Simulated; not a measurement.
# Geometry relaxation, with input and output: Zn

The run: geometry relaxation of Zn (P6/mmm, 3 atoms in the cell). Method and program: DFT, PBE, plane waves, PAW, no spin polarisation.

Some settings of this run were made unusual or wrong on purpose. Figures and captions count atoms from 1; the log counts them from 0 in places.

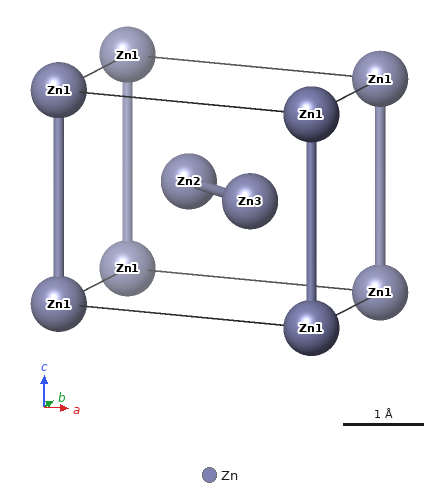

**Figure 1.** The input geometry (ball-and-stick view of the cell of the calculation, seen slightly off an axis; atoms are numbered from 1 in the order of the input).

## Input
```yaml
crystal:
  lattice:
    - [4.2808580455, 0.0, 0.0]
    - [-2.1404290228, 3.7073318174, 0.0]
    - [0.0, 0.0, 2.7174851482]
  atoms:
    - { symbol: Zn, position: [0.0, 0.0, 0.0] }
    - { symbol: Zn, position: [0.3333333333, 0.6666666667, 0.5] }
    - { symbol: Zn, position: [0.6666666667, 0.3333333333, 0.5] }
kpoints:
  mp_grid: { grid: [9, 9, 12] }
scf:
  occupations: { method: fermi_dirac, width: 1.0 }
  max_iter: 100
hamiltonian:
  xc: pbe
  pseudopotentials: { kind: paw }
output:
  forces: true
  stress: true
relax:
  f_tol: 0.005
  max_steps: 30
  cell: { stress_tol: 0.04, fix: [volume] }
```

Run on 1 thread of Intel Xeon (Sapphire Rapids), 16 GiB of memory available, shared host.

Launch command:
```bash
dft run input.yaml --threads 1 --pin off --max-ram 3072MiB --backend cpu --events-out ev --progress --plain --runs-dir out
```

## The program's output
```
The last accepted step is kept in [file] (removed where the run ends without a failure and the disk answers)
band count auto-derived: 30 (N_el = 36.0; filled up to band 18; 22 by the electrons, moments and atoms)
Engine: dft, x86_64-unknown-linux-gnu
Pseudopotentials: kind: paw
Pseudopotential: Zn, paw, valence charge 12, recommended cutoff 420 eV (normal), Zn.paw
Functional definition: PBE
  parameter kappa = 0.804
  parameter beta = 0.06672455060314922
  exchange = pbe_x(kappa = kappa, mu = beta*pi^2/3)
  correlation = pbe_c(beta = beta)
Crystal: 3 atoms, lattice volume = 43.128 Å³
Basis set: ecut = 420 eV, 843 PW (Γ), exchange–correlation on 60×60×40 points (8 copies of the dense FFT grid, shifted against one another)
Bands: 30, of which v1, the nominal top of the filled ones, is band 18 counted from 1 (17 counted from 0)
Symmetry: 24 space group operations
Space group: P6/mmm (ITA 191), of the structure as read, at distance tolerance 3.5e-5 Å
k-points: 84 of 972
Non-local potential: Zn, projectors of the file, l = 0: 2, l = 1: 2, l = 2: 3, l = 3: 1
PAW form: soft (Blöchl's): semilocal exchange-correlation on the pseudo side does not see the compensation charge
PAW one-centre angular grid: Zn, 590 points (default); XC on 64 Gauss nodes
Initial density: superposition of atomic densities (neutral atoms: chi_scale 0, normalization atom), corrected by the library's trained network
Initial wavefunctions: pseudopotential atomic-orbital guess
Functional: x = pbe(κ = 0.804, μ = 0.2195149727645171), c = pbe(β = 0.06672455060314922)
SCF iter   1: F=—  HF=-9958.185627 eV  |F-HF|=—  |Δ(HF+E_count)|=         —  Δρ=2.39e-3  dr2=1.49e-3  ethr=1.77e-3  ⟨swp⟩=7.5  Hψ=11643  notcnv=0
preconditioner: auto → none  [metal: Δε(μ)=0.047 eV  Ē_g=17.505 eV  σ=1.000 eV  W_gap=0.01  n_scr=8 (ndim 8)  ℏωp=33.9 eV  f_vac=0.000  D(μ)=0.88/eV (n_scr^D=6)  sad-step TF]
SCF iter   2: F=—  HF=-9958.186369 eV  |F-HF|=—  |Δ(HF+E_count)|=   7.42e-4  Δρ=1.43e-3  dr2=5.57e-4  ethr=4.15e-6  ⟨swp⟩=2.2  Hψ=4591  notcnv=0
SCF iter   3: F=—  HF=-9958.186413 eV  |F-HF|=—  |Δ(HF+E_count)|=   4.33e-5  Δρ=7.92e-4  dr2=1.61e-4  ethr=1.55e-6  ⟨swp⟩=2.0  Hψ=3845  notcnv=0
SCF iter   4: F=—  HF=-9958.186328 eV  |F-HF|=—  |Δ(HF+E_count)|=   8.42e-5  Δρ=1.68e-4  dr2=5.94e-6  ethr=4.47e-7  ⟨swp⟩=2.0  Hψ=3987  notcnv=0
SCF iter   5: F=—  HF=-9958.186323 eV  |F-HF|=—  |Δ(HF+E_count)|=   5.98e-6  Δρ=5.59e-5  dr2=8.51e-7  ethr=1.65e-8  ⟨swp⟩=2.0  Hψ=3977  notcnv=0
SCF iter   6: F=—  HF=-9958.186323 eV  |F-HF|=—  |Δ(HF+E_count)|=   2.92e-7  Δρ=5.40e-5  dr2=6.63e-7  ethr=2.36e-9  ⟨swp⟩=2.0  Hψ=4092  notcnv=0
SCF iter   7: F=-9958.186322 eV  HF=-9958.186323 eV  |F-HF|=1.10e-7  |Δ(HF+E_count)|=   2.58e-7  Δρ=1.85e-5  dr2=9.69e-8  ethr=2.78e-10  ⟨swp⟩=3.3  Hψ=9834  notcnv=0
SCF 1 converged in 7 iterations: F = -9958.186322 eV  dr2 = 9.69e-8
  greatest PAW one-centre occupation: 0.981 electrons in one spin orbital (limit 2), on the Zn atom at site 2 (counted from 0), in its partial waves of l = 2
relax step   1: F+E_penalty+E_count = -9958.18632244 eV  Δ(F+E_penalty+E_count) = +0.000e0 eV  max|allowed force component| = 1.850e-17 eV/Å  Δτ_max = 0.0000 Å  P = +11.012 GPa  Ω = 43.128 Å³  fix = [volume]  reactions: volume +11.012 GPa  (7 SCF iters, dr2 threshold 1.00e-7 eV, accepted)
Basis set: ecut = 420 eV, 867 PW (Γ), exchange–correlation on 60×60×40 points (8 copies of the dense FFT grid, shifted against one another)
Initial density: handed on by an earlier stage of this run
Initial wavefunctions: those handed on with the density
iter 1 solved again at ethr=3.44e-7 eV; its pass at ethr=3.10e-3 eV (dr2=1.24e-4 eV) is discarded
SCF iter   1: F=—  HF=-9958.194340 eV  |F-HF|=—  |Δ(HF+E_count)|=         —  Δρ=5.71e-4  dr2=1.09e-4  ethr=3.44e-7  ⟨swp⟩=2.6  Hψ=13947  notcnv=0
preconditioner: auto → none  [metal: Δε(μ)=0.007 eV  Ē_g=17.502 eV  σ=1.000 eV  W_gap=0.00  n_scr=8 (ndim 8)  ℏωp=33.9 eV  f_vac=0.000  D(μ)=0.89/eV (n_scr^D=6)]
SCF iter   2: F=—  HF=-9958.194318 eV  |F-HF|=—  |Δ(HF+E_count)|=   2.18e-5  Δρ=2.36e-4  dr2=1.97e-5  ethr=3.03e-7  ⟨swp⟩=1.0  Hψ=2520  notcnv=0
SCF iter   3: F=—  HF=-9958.194322 eV  |F-HF|=—  |Δ(HF+E_count)|=   4.60e-6  Δρ=2.25e-4  dr2=1.53e-5  ethr=5.47e-8  ⟨swp⟩=2.0  Hψ=4043  notcnv=0
SCF iter   4: F=-9958.194316 eV  HF=-9958.194316 eV  |F-HF|=5.03e-8  |Δ(HF+E_count)|=   5.91e-6  Δρ=2.63e-5  dr2=1.21e-7  ethr=8.33e-10  ⟨swp⟩=3.8  Hψ=10702  notcnv=0
SCF 2 converged in 4 iterations: F = -9958.194316 eV  dr2 = 1.21e-7
relax step   2: F+E_penalty+E_count = -9958.19431644 eV  Δ(F+E_penalty+E_count) = -7.994e-3 eV  max|allowed force component| = 3.701e-17 eV/Å  Δτ_max = 0.0000 Å  P = +10.872 GPa  Ω = 43.128 Å³  energy of the carried Pulay correction = -1.637e-5 eV  fix = [volume]  reactions: volume +10.872 GPa  (4 SCF iters, dr2 threshold 3.00e-7 eV, accepted)
Basis set: ecut = 420 eV, 879 PW (Γ), exchange–correlation on 60×60×40 points (8 copies of the dense FFT grid, shifted against one another)
iter 1 solved again at ethr=2.54e-6 eV; its pass at ethr=3.10e-3 eV (dr2=9.15e-4 eV) is discarded
SCF iter   1: F=—  HF=-9958.202780 eV  |F-HF|=—  |Δ(HF+E_count)|=         —  Δρ=1.62e-3  dr2=9.18e-4  ethr=2.54e-6  ⟨swp⟩=2.4  Hψ=15849  notcnv=0
preconditioner: auto → none  [metal: Δε(μ)=0.080 eV  Ē_g=17.513 eV  σ=1.000 eV  W_gap=0.02  n_scr=8 (ndim 8)  ℏωp=33.9 eV  f_vac=0.000  D(μ)=0.89/eV (n_scr^D=6)]
SCF iter   2: F=—  HF=-9958.202675 eV  |F-HF|=—  |Δ(HF+E_count)|=   1.05e-4  Δρ=7.07e-4  dr2=1.70e-4  ethr=2.54e-6  ⟨swp⟩=1.0  Hψ=2520  notcnv=0
SCF iter   3: F=—  HF=-9958.202686 eV  |F-HF|=—  |Δ(HF+E_count)|=   1.12e-5  Δρ=4.95e-4  dr2=7.16e-5  ethr=4.71e-7  ⟨swp⟩=2.0  Hψ=4039  notcnv=0
SCF iter   4: F=—  HF=-9958.202655 eV  |F-HF|=—  |Δ(HF+E_count)|=   3.12e-5  Δρ=7.46e-5  dr2=1.01e-6  ethr=1.99e-7  ⟨swp⟩=2.0  Hψ=3982  notcnv=0
SCF iter   5: F=-9958.202655 eV  HF=-9958.202655 eV  |F-HF|=4.92e-8  |Δ(HF+E_count)|=   1.36e-7  Δρ=3.11e-5  dr2=1.73e-7  ethr=8.33e-10  ⟨swp⟩=5.0  Hψ=9457  notcnv=0
SCF 3 converged in 5 iterations: F = -9958.202655 eV  dr2 = 1.73e-7
relax step   3: F+E_penalty+E_count = -9958.20265523 eV  Δ(F+E_penalty+E_count) = -8.339e-3 eV  max|allowed force component| = 3.392e-17 eV/Å  Δτ_max = 0.0000 Å  P = +10.717 GPa  Ω = 43.128 Å³  energy of the carried Pulay correction = -6.046e-5 eV  fix = [volume]  reactions: volume +10.717 GPa  (5 SCF iters, dr2 threshold 3.00e-7 eV, accepted)
iter 1 solved again at ethr=2.42e-8 eV; its pass at ethr=3.10e-3 eV (dr2=8.73e-6 eV) is discarded
SCF iter   1: F=—  HF=-9958.202784 eV  |F-HF|=—  |Δ(HF+E_count)|=         —  Δρ=1.78e-4  dr2=1.20e-5  ethr=2.42e-8  ⟨swp⟩=3.0  Hψ=14444  notcnv=0
preconditioner: auto → none  [metal: Δε(μ)=0.035 eV  Ē_g=17.511 eV  σ=1.000 eV  W_gap=0.01  n_scr=8 (ndim 8)  ℏωp=33.9 eV  f_vac=0.000  D(μ)=0.89/eV (n_scr^D=6)]
SCF iter   2: F=—  HF=-9958.202771 eV  |F-HF|=—  |Δ(HF+E_count)|=   1.33e-5  Δρ=7.46e-5  dr2=2.06e-6  ethr=2.42e-8  ⟨swp⟩=1.0  Hψ=2520  notcnv=0
SCF iter   3: F=—  HF=-9958.202771 eV  |F-HF|=—  |Δ(HF+E_count)|=   1.51e-8  Δρ=5.03e-5  dr2=6.62e-7  ethr=5.72e-9  ⟨swp⟩=2.0  Hψ=3986  notcnv=0
SCF iter   4: F=-9958.202771 eV  HF=-9958.202771 eV  |F-HF|=6.21e-9  |Δ(HF+E_count)|=   3.14e-7  Δρ=7.48e-6  dr2=1.16e-8  ethr=3.07e-10  ⟨swp⟩=3.8  Hψ=10543  notcnv=0
SCF 4 converged in 4 iterations: F = -9958.202771 eV  dr2 = 1.16e-8
relax step   4: F+E_penalty+E_count = -9958.20277075 eV  Δ(F+E_penalty+E_count) = -1.155e-4 eV  max|allowed force component| = 2.930e-17 eV/Å  Δτ_max = 0.0000 Å  P = +10.717 GPa  Ω = 43.128 Å³  energy of the carried Pulay correction = -5.566e-5 eV  fix = [volume]  reactions: volume +10.717 GPa  (4 SCF iters, dr2 threshold 1.11e-7 eV, accepted)
Basis set: ecut = 420 eV, 879 PW (Γ), exchange–correlation on 60×60×36 points (8 copies of the dense FFT grid, shifted against one another)
Initial wavefunctions: pseudopotential atomic-orbital guess (no wavefunctions were taken with the density)
iter 1 solved again at ethr=9.80e-9 eV; its pass at ethr=3.10e-3 eV (dr2=3.53e-6 eV) is discarded
SCF iter   1: F=—  HF=-9958.202416 eV  |F-HF|=—  |Δ(HF+E_count)|=         —  Δρ=5.76e-4  dr2=3.20e-6  ethr=9.80e-9  ⟨swp⟩=3.2  Hψ=18814  notcnv=0
preconditioner: auto → none  [metal: Δε(μ)=0.036 eV  Ē_g=17.511 eV  σ=1.000 eV  W_gap=0.01  n_scr=8 (ndim 8)  ℏωp=33.9 eV  f_vac=0.000  D(μ)=0.89/eV (n_scr^D=6)]
SCF iter   2: F=—  HF=-9958.202750 eV  |F-HF|=—  |Δ(HF+E_count)|=   3.34e-4  Δρ=2.88e-4  dr2=8.10e-7  ethr=8.90e-9  ⟨swp⟩=1.0  Hψ=2520  notcnv=0
SCF iter   3: F=—  HF=-9958.202865 eV  |F-HF|=—  |Δ(HF+E_count)|=   1.16e-4  Δρ=2.60e-5  dr2=1.56e-7  ethr=2.25e-9  ⟨swp⟩=2.5  Hψ=4149  notcnv=0
SCF iter   4: F=—  HF=-9958.202865 eV  |F-HF|=—  |Δ(HF+E_count)|=   3.68e-8  Δρ=2.61e-6  dr2=6.82e-10  ethr=4.33e-10  ⟨swp⟩=2.0  Hψ=3809  notcnv=0
SCF iter   5: F=—  HF=-9958.202865 eV  |F-HF|=—  |Δ(HF+E_count)|=   5.72e-9  Δρ=1.35e-6  dr2=5.34e-10  ethr=1.90e-12  ⟨swp⟩=2.0  Hψ=4112  notcnv=0
SCF iter   6: F=—  HF=-9958.202865 eV  |F-HF|=—  |Δ(HF+E_count)|=  7.28e-12  Δρ=3.68e-7  dr2=3.01e-11  ethr=1.48e-12  ⟨swp⟩=2.0  Hψ=3982  notcnv=0
SCF iter   7: F=-9958.202865 eV  HF=-9958.202865 eV  |F-HF|=3.64e-12  |Δ(HF+E_count)|=  2.00e-11  Δρ=8.16e-8  dr2=1.26e-12  ethr=1.00e-12  ⟨swp⟩=5.2  Hψ=9699  notcnv=0
SCF 5 converged in 7 iterations: F = -9958.202865 eV  dr2 = 1.26e-12
relax step   5: F+E_penalty+E_count = -9958.20286545 eV  Δ(F+E_penalty+E_count) = -9.470e-5 eV  max|allowed force component| = 3.855e-17 eV/Å  Δτ_max = 0.0000 Å  P = +10.705 GPa  Ω = 43.128 Å³  fix = [volume]  reactions: volume +10.705 GPa  stress off target by 2.64e-2 GPa on what of the cell is left free  SCF on the basis re-selected at this cell (its energy is not comparable with the rows above)  (7 SCF iters)
```

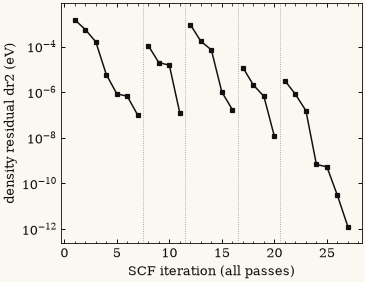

**Figure 2.** Convergence of the self-consistent field: density residual dr2 against the SCF iteration. The dotted lines part the SCF passes of the relaxation: geometry steps, rejected trials and re-solves on a re-selected basis. The 5 passes take 4 to 7 iterations each, 27 in all.

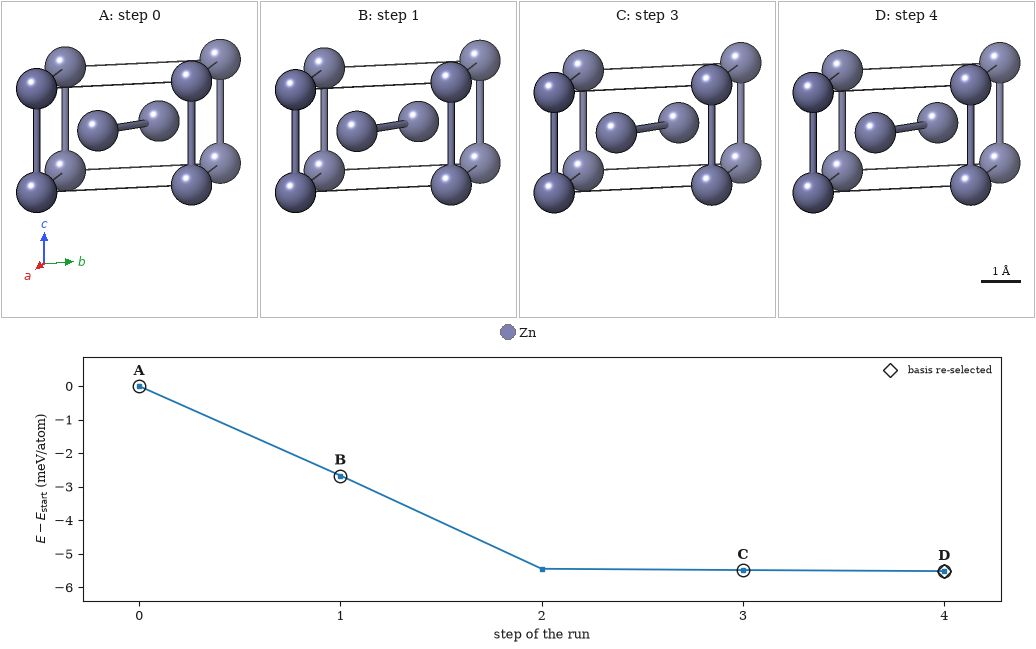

**Figure 3.** Frames of the relaxation (ball-and-stick view of the cell of the calculation, seen slightly off an axis) above the curves, on which the letters mark them (the first geometry is step 0 here and step 1 in the log).

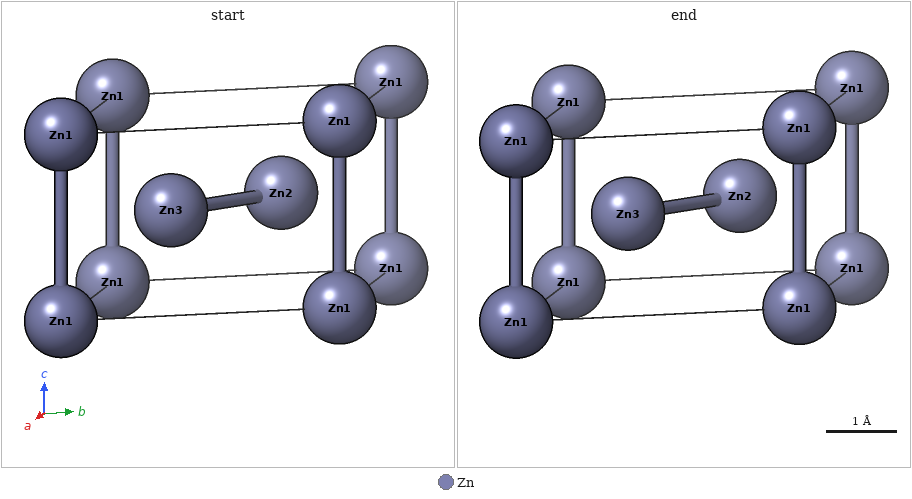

**Figure 4.** Before (left) and after (right) the relaxation, at one scale (ball-and-stick view of the cell of the calculation, seen slightly off an axis). Over 3 geometry steps the energy falls by 5.5 meV per atom. All forces vanish by symmetry, so only the cell relaxes. The pressure goes from 11.01 to 10.70 GPa. No atom moves by more than 0.005 Å relative to the cell. The drawn cell changes at constant volume: a = b 4.281 → 4.352 Å (+1.7 %), c 2.717 → 2.629 Å (−3.3 %). Distances before and after: Zn1–Zn1 2.717 → 2.629 Å, Zn2–Zn3 2.472 → 2.513 Å. The space group stays P6/mmm (No. 191). A last SCF at the same geometry on a re-selected plane-wave basis shifts the energy by next to nothing (0.0 meV per atom). (Atoms are counted from 1 in the order of the input.)

```
basis re-selected at this cell: Δ(F+E_penalty+E_count) = -9.470e-5 eV, ΔP = -0.012 GPa vs the last step (what re-selecting the basis moved, of the pressure what is left beyond the Pulay correction that the steps carried, after the strain that the cell walked since its last selection, with what the two solves' SCF thresholds leave and, on support functions, any second-order correction that the steps lacked; it is no measure of the basis error at this ecutwfc). The dense FFT grid was sized anew with the basis: this SCF ran on 30×30×18 points, the steps before it on 30×30×20, so part of this shift can come from that change (see relax.cell in the input reference). This SCF's stress stands 2.64e-2 GPa from its target on what of the cell is left free (relax.cell.stress_tol is 4.00e-2 GPa) and its largest allowed force component is 3.85e-17 eV/Å (relax.f_tol is 5.00e-3 eV/Å): within both
SCF converged after 7 iterations
Free energy (F): -9958.202865 eV
Harris-Foulkes:  -9958.202865 eV  (|F-HF|=3.64e-12)
Internal energy: -9955.192689 eV  (E = F + TS)
E sigma→0 (E₀):  -9956.697777 eV
Entropy (-TS):   -3.010177 eV (-1003.392 meV/atom)
Fermi energy:    11.907148 eV
--- Per-component energies (eV) ---
  E_band       = 174.312521
  E_kinetic    = 396.045666
  E_local      = -4490.693823  (includes V_loc(G=0)·N_el)
  E_nonlocal   = 1829.984429
  E_hartree    = 1884.742881
  E_xc         = -414.644032
  E_vxc        = -159.811847  (∫ρ·V_xc dr)
  E_paw        = -5471.862321  (= ΣΔE_a)
  E_vpaw       = -1170.696521  (= ΣTr[D̂ρ^β])
  E_aug_tail   = -0.001124  (compensation charges beyond the density's cutoff)
  E_ewald      = -3688.764365
  E_smearing   = -3.010177  (= −TS)
  E_closure    = -0.000000  (closes the sum)
  Σ components = -9958.202865   (vs F -9958.202865, Δ=0.00e0)
--- Forces (eV/Å), atoms counted from 1 ---
  atom   1  Zn    -0.00000000     0.00000000     0.00000000
  atom   2  Zn    -0.00000000     0.00000000     0.00000000
  atom   3  Zn     0.00000000    -0.00000000    -0.00000000
  max |Σ_I F_I| component: 2.31e-18 eV/Å
--- Stress (GPa, compression-positive) ---
       10.717916      -0.000000       0.000000
       -0.000000      10.717916       0.000000
        0.000000       0.000000      10.678384
  P = ⅓ Tr σ = 10.7047 GPa (107.047 kbar)
--- Relaxed structure (4 steps of the walk, 4 accepted, 1 SCFs on fresh bases) ---
  F+E_penalty+E_count = -9958.20286545 eV   max|allowed force component| = 3.855e-17 eV/Å   (the final SCF, on the basis selected at the relaxed cell)
  cell:  # Å, volume = 43.1280 Å³
    - [4.352314799165165, 2.934951081914951e-11, -8.770361598033943e-30]
    - [-2.176157399608, 3.7692151813293258, -1.126375229983149e-18]
    - [1.9898785933319495e-34, -8.25636363172629e-19, 2.628985754119967]
  atoms:
    - { symbol: Zn, position: [3.0016937540621777e-36, -6.493652440830285e-36, 0.0] }
    - { symbol: Zn, position: [0.3333333333333333, 0.6666666666666666, 0.5000000000000001] }
    - { symbol: Zn, position: [0.6666666666666667, 0.3333333333333333, 0.5000000000000001] }
```

## Trajectory as extended XYZ (Å, eV, eV/Å), 5 frames, from step=1 to step=5
```
3
Lattice="4.2809 0.0000 0.0000 -2.1404 3.7073 0.0000 0.0000 0.0000 2.7175" Properties=species:S:1:pos:R:3:forces:R:3 step=1 energy=-9958.18632 pressure_GPa=11.01
Zn    0.0000    0.0000    0.0000    0.0000   0.0000   0.0000
Zn    0.0000    2.4716    1.3587    0.0000   0.0000   0.0000
Zn    2.1404    1.2358    1.3587    0.0000   0.0000   0.0000
3
Lattice="4.3015 0.0000 0.0000 -2.1508 3.7252 0.0000 0.0000 0.0000 2.6914" Properties=species:S:1:pos:R:3:forces:R:3 step=2 energy=-9958.19432 pressure_GPa=10.87
Zn    0.0000    0.0000    0.0000    0.0000   0.0000   0.0000
Zn    0.0000    2.4835    1.3457    0.0000   0.0000   0.0000
Zn    2.1508    1.2417    1.3457    0.0000   0.0000   0.0000
3
Lattice="4.3586 0.0000 0.0000 -2.1793 3.7747 0.0000 0.0000 0.0000 2.6214" Properties=species:S:1:pos:R:3:forces:R:3 step=3 energy=-9958.20265 pressure_GPa=10.72
Zn    0.0000    0.0000    0.0000    0.0000   0.0000   0.0000
Zn    0.0000    2.5165    1.3107    0.0000   0.0000   0.0000
Zn    2.1793    1.2582    1.3107    0.0000   0.0000   0.0000
3
Lattice="4.3523 0.0000 0.0000 -2.1762 3.7692 0.0000 0.0000 0.0000 2.6290" Properties=species:S:1:pos:R:3:forces:R:3 step=4 energy=-9958.20277 pressure_GPa=10.72
Zn    0.0000    0.0000    0.0000    0.0000   0.0000   0.0000
Zn    0.0000    2.5128    1.3145    0.0000   0.0000   0.0000
Zn    2.1762    1.2564    1.3145    0.0000   0.0000   0.0000
3
Lattice="4.3523 0.0000 0.0000 -2.1762 3.7692 0.0000 0.0000 0.0000 2.6290" Properties=species:S:1:pos:R:3:forces:R:3 step=5 energy=-9958.20286 pressure_GPa=10.70
Zn    0.0000    0.0000    0.0000    0.0000   0.0000   0.0000
Zn    0.0000    2.5128    1.3145    0.0000   0.0000   0.0000
Zn    2.1762    1.2564    1.3145    0.0000   0.0000   0.0000
```

## Outcome

| quantity | value |
| --- | --- |
| outcome | converged |
| space group (tolerance 0.01 Å) | P6/mmm (191) |
| electrons treated | 36 |
| free energy | −9958.2029 eV |
| Fermi energy | 11.907 eV |
| pressure | 10.70 GPa |
| final volume | 43.13 Å³ |
| largest force (length of the vector) at the end | under 0.001 eV/Å |
| final cell | a = 4.352 Å, b = 4.352 Å, c = 2.629 Å, α = 90.00°, β = 90.00°, γ = 120.00° |
| wall time | 16 s |
| peak memory | 0.43 GiB |

This input holds a deliberate fault: a smearing of electronvolts (`scf.occupations`). So wide a smearing fills empty bands and washes out gaps and moments. The run converged all the same; its numbers are those of the faulty input and shouldn't be used.
